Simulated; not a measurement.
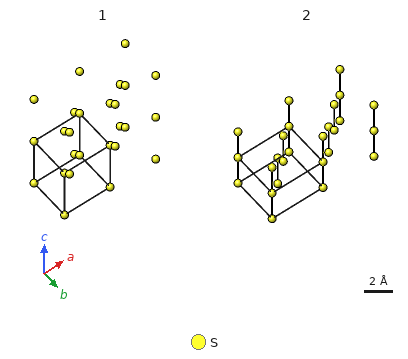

Two geometries of crystalline S (built on the omega_191 type) (coarse preliminary run), drawn at one scale. One is the start of a relaxation, the other its converged end. Style: ball-and-stick. Shown: the cell of the calculation, repeated 2 × 1 × 2 with one cell outlined, from a free direction.

The calculation used DFT PBE, scalar-relativistic, plane waves, PAW. Set-up: plane-wave cutoff 420 eV; k-point mesh 6 × 6 × 6; occupations gaussian; smearing width 0.1 eV; no spin polarisation; cell and atoms relaxed; force threshold 0.04 eV/Å; at most 70 steps.

> Which of the two is the end point?

Structure 2 is the relaxed one. Case: omega type (P6/mmm, No. 191). The atoms keep their places relative to the cell (all moves are under 0.005 Å). The volume changes by −23.5 %, with a = b 5.666 → 6.329 Å (+11.7 %), c 3.473 → 2.128 Å (−38.7 %). Among the contacts that change: S–S 3.473 → 2.128 Å. The space group stays P6/mmm (No. 191). Over 18 accepted moves (19 points after the start) the energy falls by 1708 meV per atom. All forces vanish by symmetry, so only the cell relaxes. The pressure goes from −10.73 to 0.05 GPa. At 1 point the geometry stayed and the basis and grid were re-selected for the new cell (energy shift of 0.7 meV per atom at most each time).

Cost: a run of the PBE cell relaxation behind this (3 atoms in its input) needed 6.8 s (wall time) on 4 threads (processor not recorded). Launch command: `dft run input.yaml --threads 4 --pin off --max-ram 8192MiB --backend cpu --events-out ev --progress --plain --runs-dir out`. The program was a development build.
